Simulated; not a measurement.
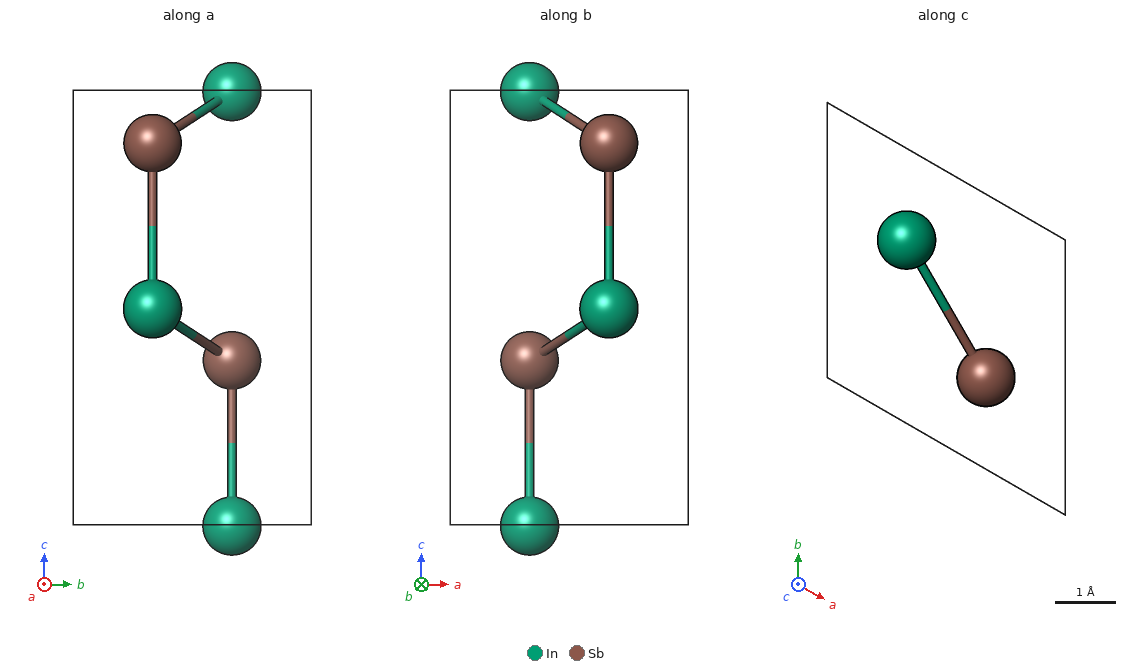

An orthographic ball-and-stick view of the structure, along the a axis, along the b axis and along the c axis. The wireframe shows the conventional unit cell.

Lattice parameters: a = 4.6247 Å, b = 4.6247 Å, c = 7.3057 Å, α = 90.000°, β = 90.000°, γ = 120.000°.

### From the views, write a CIF with its space group and independent sites, with free fractional coordinates to two decimals.

```cif
data_structure
_symmetry_space_group_name_H-M 'P 63 m c'
_symmetry_Int_Tables_number 186
_cell_length_a 4.6247
_cell_length_b 4.6247
_cell_length_c 7.3057
_cell_angle_alpha 90.000
_cell_angle_beta 90.000
_cell_angle_gamma 120.000
_cell_volume 135.32
loop_
_atom_site_label
_atom_site_type_symbol
_atom_site_symmetry_multiplicity
_atom_site_Wyckoff_symbol
_atom_site_fract_x
_atom_site_fract_y
_atom_site_fract_z
_atom_site_occupancy
In1 In 2 b 0.3333 0.6667 0.00 1
Sb1 Sb 2 b 0.3333 0.6667 0.38 1
```

The structure was taken from a structure type filled with these elements by a generator (whether the compound takes this form wasn't checked). The cell was then strained or its atoms displaced on purpose. It was run through an electronic-structure code as a DFT input.

The HSE06 single point behind this (4 atoms in its input) needed 46 s (wall time) on one NVIDIA H100 GPU, with 2 threads of AMD EPYC 7R13 (Zen 3). The host was shared, so the time is rough. The program was a development build.
